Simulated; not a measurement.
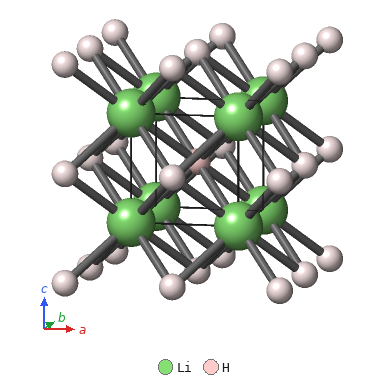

An orthographic ball-and-stick view of the structure, slightly off an axis. Thin lines show the unit cell, with boundary atoms drawn in all their periodic places. The bonded neighbours beyond the faces are included, in fainter colours.

LiH, a = 2.489 Å, b = 2.489 Å, c = 2.497 Å, α = 90.00°, β = 90.00°, γ = 90.00°. Within 0.01 Å the space group is Pm-3m (No. 221), primitive cubic: caesium chloride (CsCl, B2) type. Starting structure: a structure type filled with these elements by a generator (whether the compound takes this form wasn't checked). The cell was then strained or its atoms displaced on purpose. It went into a calculation with the program.

This one geometry was computed with an electronic-structure code (DFT, plane waves, PAW) at three levels of theory: HSE06, PBE and r2SCAN. It was relaxed with r2SCAN and then strained.

**How does the band gap change with the level of theory?**

PBE: a gap of 0.68 eV, indirect; r2SCAN: a gap of 1.09 eV, indirect; HSE06: a gap of 1.38 eV, indirect.

**Collect the results in a table.**

| level | cutoff (eV) | k-mesh of the run's cell | gap (eV) | pressure (GPa) |
| --- | --- | --- | --- | --- |
| HSE06 | 420 | 8×8×8 | 1.38 | 0.1 |
| PBE | 420 | 10×10×10 | 0.68 | 0.7 |
| r2SCAN | 500 | 10×10×10 | 1.09 | 0.4 |

Gaps are taken on the k-mesh, the band path or extra points of each run.

Wall-clock times with 2 atoms in the input: PBE single point, 1.6 s; r2SCAN single point, 2.4 s; HSE06 single point, 45 s. They ran on 4 threads (processor not recorded). Launch command: `dft run input.yaml --threads 4 --pin off --max-ram 3686MiB --backend cpu --events-out ev --progress --plain --runs-dir out`. Each time covers all that its run computed. The program was a development build.
